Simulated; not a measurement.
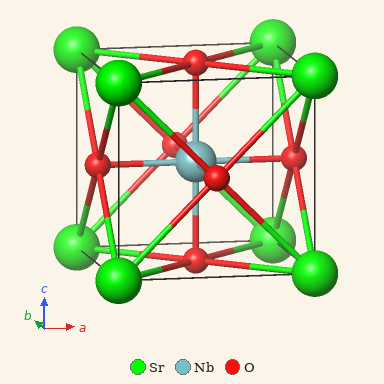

Ball-and-stick representation of a periodic structure, projected slightly off an axis. The conventional unit cell is outlined; an atom on or near a face, edge or corner is repeated at each equivalent position. Cell: a = 4.06 Å, b = 4.06 Å, c = 4.06 Å, α = 90.00°, β = 90.00°, γ = 90.00°.

It goes back to a structure type filled with these elements by a generator (whether the compound takes this form wasn't checked). Earlier steps of the study may have refined or changed the cell and positions. It was the input of a calculation with the program.

Q: What is this?

A: Chemical formula SrNbO3. Space group Pm-3m (No. 221), lattice primitive cubic. In terms of structure types, this is cubic perovskite. In the cell are 1 Sr, 1 Nb, 3 O, which makes 1 formula unit. Around each Sr lie twelve O in a cuboctahedral arrangement at about 2.9 Å. The Nb atoms are each bonded to six O in an octahedral arrangement at about 2.0 Å. The O atoms are each bonded to four Sr and two Nb in a distorted octahedral arrangement (about 2.9 Å to Sr, 2.0 Å to Nb). The bonds build a three-dimensional framework.

All computed values are from DFT r2SCAN, scalar-relativistic, plane waves, PAW. Settings: 500 eV cutoff, 10×10×10 k-mesh, Gaussian smearing of 0.1 eV, no spin polarisation.

Q: How large a gap does the method give, if there is one?

A: No gap: in this calculation bands cross the Fermi level.

Q: What are the atomic charges by Bader's partition?

A: Sr +1.64 e; Nb +2.48 e; O -1.37 e.

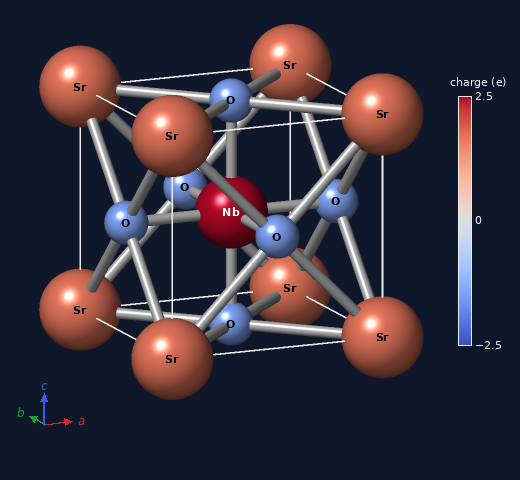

The atoms coloured by those charges. The run's cell of 5 atoms is drawn.

Q: Is this an equilibrium geometry for the method given?

A: No. All forces vanish to within 0.01 eV/Å. The pressure is -3.3 GPa, so the cell would contract.

Run time: the r2SCAN single point behind this (5 atoms in its input) took 80 s (wall time) on one thread of Intel Xeon at 2.7 GHz, with a peak memory of 0.54 GiB. The command was `dft run input.yaml --threads 1 --pin off --max-ram 2560MiB --backend cpu --events-out ev --progress --plain --runs-dir out`. The host was shared, and the program was a development build.
